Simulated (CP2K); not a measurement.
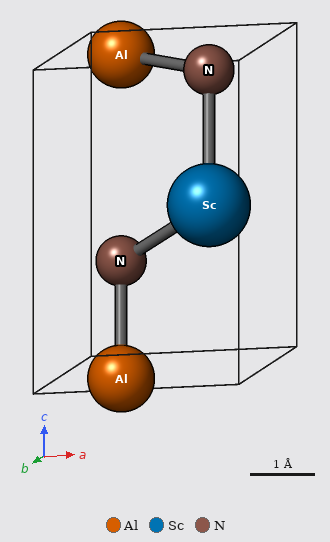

**Figure 1.** The input geometry (ball-and-stick view of the cell of the calculation, seen at an oblique angle). An atom can appear more than once, as a periodic image. Near neighbours in the periodic cell (some may lie outside the picture): Al has 4 N at 1.88 to 1.98 Å; Sc has 4 N at 2.02 to 2.16 Å; N has 1 Al at 1.88 Å and 3 Sc at 2.02 Å; N has 3 Al at 1.98 Å and 1 Sc at 2.16 Å.

**Run report: ScAlN₂, single-point calculation**

- system: ScAlN₂ (P3m1, 4 atoms in the cell)
- method: with the settings of its input (CP2K 2026.2)

The structure was built on a prototype by a generator; it need not be a known phase. The geometry comes from this level: r2SCAN. It belongs to a series of runs on one base structure; here: ELECTRONIC_TEMPERATURE = 1000.

## Input
```
&GLOBAL
 PROJECT run
 RUN_TYPE ENERGY_FORCE
 PRINT_LEVEL LOW
&END GLOBAL
&FORCE_EVAL
 METHOD QS
 STRESS_TENSOR ANALYTICAL
 &DFT
  BASIS_SET_FILE_NAME BASIS_MOLOPT
  POTENTIAL_FILE_NAME GTH_POTENTIALS
  &QS
   EXTRAPOLATION USE_GUESS
  &END QS
  &MGRID
   CUTOFF 500
   REL_CUTOFF 50
  &END MGRID
  &XC
   &XC_FUNCTIONAL PBE
   &END XC_FUNCTIONAL
  &END XC
  &KPOINTS
   SCHEME MONKHORST-PACK 5 5 5
   SYMMETRY F
   FULL_GRID F
  &END KPOINTS
  &SCF
   ADDED_MOS 10
   EPS_SCF 1e-6
   MAX_SCF 80
   &DIAGONALIZATION
   &END DIAGONALIZATION
   &MIXING
    METHOD BROYDEN_MIXING
    ALPHA 0.3
   &END MIXING
   &SMEAR
    METHOD FERMI_DIRAC
    ELECTRONIC_TEMPERATURE [K] 1000
   &END SMEAR
   &PRINT
    &ITERATION_INFO
    &END ITERATION_INFO
   &END PRINT
  &END SCF
  &PRINT
   &BAND_STRUCTURE
    FILE_NAME bands.bs
    ADDED_MOS 6
    &KPOINT_SET
     UNITS B_VECTOR
     SPECIAL_POINT 0.00000000 0.00000000 0.00000000
     NPOINTS 0
    &END KPOINT_SET
    &KPOINT_SET
     UNITS B_VECTOR
     SPECIAL_POINT 0.50000000 0.00000000 0.00000000
     NPOINTS 0
    &END KPOINT_SET
    &KPOINT_SET
     UNITS B_VECTOR
     SPECIAL_POINT 0.33333333 0.33333333 0.00000000
     NPOINTS 0
    &END KPOINT_SET
    &KPOINT_SET
     UNITS B_VECTOR
     SPECIAL_POINT 0.00000000 0.00000000 0.50000000
     NPOINTS 0
    &END KPOINT_SET
    &KPOINT_SET
     UNITS B_VECTOR
     SPECIAL_POINT 0.50000000 0.00000000 0.50000000
     NPOINTS 0
    &END KPOINT_SET
    &KPOINT_SET
     UNITS B_VECTOR
     SPECIAL_POINT 0.33333333 0.33333333 0.50000000
     NPOINTS 0
    &END KPOINT_SET
   &END BAND_STRUCTURE
  &END PRINT
 &END DFT
 &SUBSYS
  &CELL
   A 3.32229761 0.00000000 0.00000000
   B -1.66114880 2.87719413 0.00000000
   C -0.00000000 -0.00000000 5.16664313
  &END CELL
  &COORD
   SCALED
   Al 0.33333333 0.66666667 -0.00100579
   Sc 0.66666667 0.33333333 0.48569971
   N 0.33333333 0.66666667 0.36206011
   N 0.66666667 0.33333333 0.90324597
  &END COORD
  &KIND Al
   BASIS_SET SZV-MOLOPT-SR-GTH
   POTENTIAL GTH-PBE
  &END KIND
  &KIND Sc
   BASIS_SET SZV-MOLOPT-SR-GTH
   POTENTIAL GTH-PBE
  &END KIND
  &KIND N
   BASIS_SET SZV-MOLOPT-SR-GTH
   POTENTIAL GTH-PBE
  &END KIND
 &END SUBSYS
 &PRINT
  &STRESS_TENSOR
  &END STRESS_TENSOR
  &FORCES
  &END FORCES
 &END PRINT
&END FORCE_EVAL
```

Run on 2 threads of Arm Neoverse V1, 24 GiB of memory available, shared host.

Launched with:
```bash
cp2k.psmp -i run.inp
```

## The program's output
```
ieniiy

 CP2K| version string:                                       CP2K version 2026.2
 CP2K|            -lib tblite libvori libbqb
 CP2K| Input file name                                                   run.inp

 GLOBAL| Force Environment number                                              1
 GLOBAL| Cholesky decomposition library                                ScaLAPACK
 GLOBAL| Direct generalized diagonalization requested                          F
 GLOBAL| Matrix multiplication library                                 ScaLAPACK

 GENERATE|  Preliminary Number of Bonds generated:                             0
 GENERATE|  Achieved consistency in connectivity generation.

 *******************************************************************************
 *******************************************************************************
 **                                                                           **
 **     #####                         ##              ##                      **
 **    ##   ##            ##          ##              ##                      **
 **   ##     ##                       ##            ######                    **
 **   ##     ##  ##   ##  ##   #####  ##  ##   ####   ##    #####    #####    **
 **   ##     ##  ##   ##  ##  ##      ## ##   ##      ##   ##   ##  ##   ##   **
 **   ##  ## ##  ##   ##  ##  ##      ####     ###    ##   ######   ######    **
 **    ##  ###   ##   ##  ##  ##      ## ##      ##   ##   ##       ##        **
 **     #######   #####   ##   #####  ##  ##  ####    ##    #####   ##        **
 **           ##                                                    ##        **
 **                                                                           **
 **                                                ... make the atoms dance   **
 **                                                                           **
 **                      J. Chem. Phys. 152, 194103 (2020)                    **
 **                                                                           **
 *******************************************************************************

 TOTAL NUMBERS AND MAXIMUM NUMBERS

  Total number of            - Atomic kinds:                                   3
                             - Atoms:                                          4
                             - Shell sets:                                     4
                             - Shells:                                        10
                             - Primitive Cartesian functions:                 20
                             - Cartesian basis functions:                     23
                             - Spherical basis functions:                     22

  Maximum angular momentum of- Orbital basis functions:                        2
                             - Local part of the GTH pseudopotential:          2
                             - Non-local part of the GTH pseudopotential:      3

 SCF PARAMETERS         Density guess:                                    ATOMIC
                        --------------------------------------------------------
                        max_scf:                                              80
                        max_scf_history:                                       0
                        max_diis:                                              4
                        --------------------------------------------------------
                        eps_scf:                                        1.00E-06
                        eps_scf_history:                                0.00E+00
                        eps_diis:                                       1.00E-01
                        eps_eigval:                                     1.00E-05
                        --------------------------------------------------------
                        level_shift [a.u.]:                             0.000000
                        added MOs                                        10    0
                        --------------------------------------------------------
                        Mixing method:                            BROYDEN_MIXING
                                                charge density mixing in g-space
                        --------------------------------------------------------
                        Smear method:                                FERMI_DIRAC
                        Electronic temperature [K]:                       1000.0
                        Electronic temperature [a.u.]:                  3.17E-03
                        Accuracy threshold:                             1.00E-10
                        --------------------------------------------------------
                        No outer SCF

 Extrapolation method: initial_guess

 Number of electrons:                                                         24
 Number of occupied orbitals:                                                 12
 Number of molecular orbitals:                                                22

 Number of orbital functions:                                                 22
 Number of independent orbital functions:                                     22

 SCF WAVEFUNCTION OPTIMIZATION

  ------------------------------------------------------------------------------
     1 NoMix/Diag. 0.30E+00    0.4     1.62890972       -68.9383895690 -6.89E+01
     2 Broy./Diag. 0.30E+00    0.6     0.24760887       -66.8835233420  2.05E+00
     3 Broy./Diag. 0.30E+00    0.6     0.06627618       -67.9441122934 -1.06E+00
     4 Broy./Diag. 0.30E+00    0.6     0.07493246       -68.5158028781 -5.72E-01
     5 Broy./Diag. 0.30E+00    0.6     0.01202548       -68.7186190775 -2.03E-01
     6 Broy./Diag. 0.30E+00    0.6     0.00663774       -68.6841147306  3.45E-02
     7 Broy./Diag. 0.30E+00    0.6     0.00154537       -68.6855362598 -1.42E-03
     8 Broy./Diag. 0.30E+00    0.6     0.00060294       -68.6858048090 -2.69E-04
     9 Broy./Diag. 0.30E+00    0.6     0.00019942       -68.6860475407 -2.43E-04
    10 Broy./Diag. 0.30E+00    0.6     0.00000908       -68.6862668280 -2.19E-04
    11 Broy./Diag. 0.30E+00    0.6     0.00002358       -68.6864225578 -1.56E-04
    12 Broy./Diag. 0.30E+00    0.6     0.00000465       -68.6863634962  5.91E-05
    13 Broy./Diag. 0.30E+00    0.6     0.00000187       -68.6863578632  5.63E-06
    14 Broy./Diag. 0.30E+00    0.6     0.00000164       -68.6863736785 -1.58E-05
    15 Broy./Diag. 0.30E+00    0.6     0.00000010       -68.6863807357 -7.06E-06

  *** SCF run converged in    15 steps ***

  Electronic density on regular grids:        -23.9999999935        0.0000000065
  Core density on regular grids:               23.9999999983       -0.0000000017
  Total charge density on r-space grids:        0.0000000048
  Total charge density g-space grids:           0.0000000048

  Overlap energy of the core charge distribution:               0.00000000013732
  Self energy of the core charge distribution:               -144.00149664390150
  Core Hamiltonian energy:                                     39.17231153262943
  Hartree energy:                                              48.53626445545827
  Exchange-correlation energy:                                -12.39346007996366
  Electronic entropic energy:                                  -0.00000000005426
  Fermi energy:                                                 0.34599136295081

  Total energy:                                               -68.68638073569439
  Total energy (extrapolated to T->0):                        -68.68638073566726

 KPOINTS| Band Structure Calculation
 KPOINTS| Number of k-point sets                                               6
 KPOINTS| Number of added MOs/bands                                            6
 KPOINTS| Number of k-points in set    1                                       1
 KPOINTS| In units of b-vector [2pi/Bohr]
 KPOINTS| Special point     1 not specifi     0.000000     0.000000     0.000000
 KPOINTS| Time for k-point line                                            0.003
 KPOINTS| Number of k-points in set    2                                       1
 KPOINTS| In units of b-vector [2pi/Bohr]
 KPOINTS| Special point     1 not specifi     0.500000     0.000000     0.000000
 KPOINTS| Time for k-point line                                            0.003
 KPOINTS| Number of k-points in set    3                                       1
 KPOINTS| In units of b-vector [2pi/Bohr]
 KPOINTS| Special point     1 not specifi     0.333333     0.333333     0.000000
 KPOINTS| Time for k-point line                                            0.003
 KPOINTS| Number of k-points in set    4                                       1
 KPOINTS| In units of b-vector [2pi/Bohr]
 KPOINTS| Special point     1 not specifi     0.000000     0.000000     0.500000
 KPOINTS| Time for k-point line                                            0.003
 KPOINTS| Number of k-points in set    5                                       1
 KPOINTS| In units of b-vector [2pi/Bohr]
 KPOINTS| Special point     1 not specifi     0.500000     0.000000     0.500000
 KPOINTS| Time for k-point line                                            0.003
 KPOINTS| Number of k-points in set    6                                       1
 KPOINTS| In units of b-vector [2pi/Bohr]
 KPOINTS| Special point     1 not specifi     0.333333     0.333333     0.500000
 KPOINTS| Time for k-point line                                            0.003

 ENERGY| Total FORCE_EVAL ( QS ) energy [hartree]            -68.686379455196686

 FORCES| Atomic forces [hartree/bohr]
 FORCES|   Atom     x               y               z               |f|
 FORCES|      1 -4.13847810E-08  3.41984459E-08 -1.18485234E-02   1.18485234E-02
 FORCES|      2  4.11432815E-07 -2.61080555E-07  1.27029924E-02   1.27029924E-02
 FORCES|      3 -7.97289364E-08  5.23161475E-08  2.07457006E-02   2.07457006E-02
 FORCES|      4  5.01340965E-09  4.15251075E-09 -2.20073096E-02   2.20073096E-02
 FORCES| Sum     2.95332507E-07 -1.70413451E-07 -4.07140163E-04
 FORCES| Total atomic force                                       4.07140306E-04

 STRESS| Analytical stress tensor [bar]
 STRESS|                        x                   y                   z
 STRESS|      x        1.59726346294E+04  -1.54624916775E+00   1.67200111727E-01
 STRESS|      y       -1.54624916775E+00   1.59711609352E+04   5.80882131903E-01
 STRESS|      z        1.67200111727E-01   5.80882131903E-01   8.79633341662E+04
 STRESS| 1/3 Trace                                             3.99690432436E+04
 STRESS| Determinant                                           2.24395798778E+13

 STRESS| Eigenvectors and eigenvalues of the analytical stress tensor [bar]
 STRESS|                        1                   2                   3
 STRESS| Eigenvalues   1.59701849349E+04   1.59736106246E+04   8.79633341712E+04
 STRESS|      x           0.533765113983      0.845632782648      0.000002322350
 STRESS|      y           0.845632782613     -0.533765113983      0.000008068635
 STRESS|      z          -0.000008062692      0.000002342900      0.999999999965
```

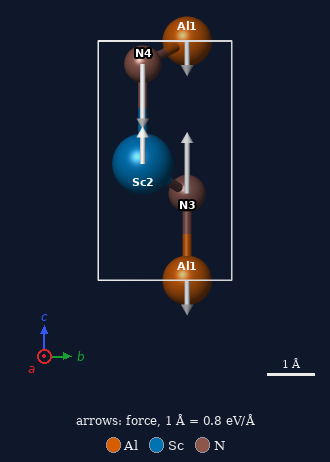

**Figure 2.** Forces on the atoms as white arrows (ball-and-stick view of the cell of the calculation, along the a axis; atoms are numbered from 1 in the order of the input). The largest act on N4 (1.13 eV/Å); N3 (1.07 eV/Å); Sc2 (0.65 eV/Å); Al1 (0.61 eV/Å). The geometry is not a stationary point of this energy.

## Key numbers

- outcome: converged
- space group (tolerance 0.01 Å): P3m1 (156)
- electrons treated: 24
- free energy: −1869.0516 eV
- band gap: 3.11 eV
- pressure: 4.00 GPa
- largest force (length of the vector): 1.132 eV/Å
- wall time: 11 s (CPU time 20 s)
- peak memory: 0.23 GiB

## Remarks

Settings chosen away from the usual ones: ELECTRONIC_TEMPERATURE = 1000.
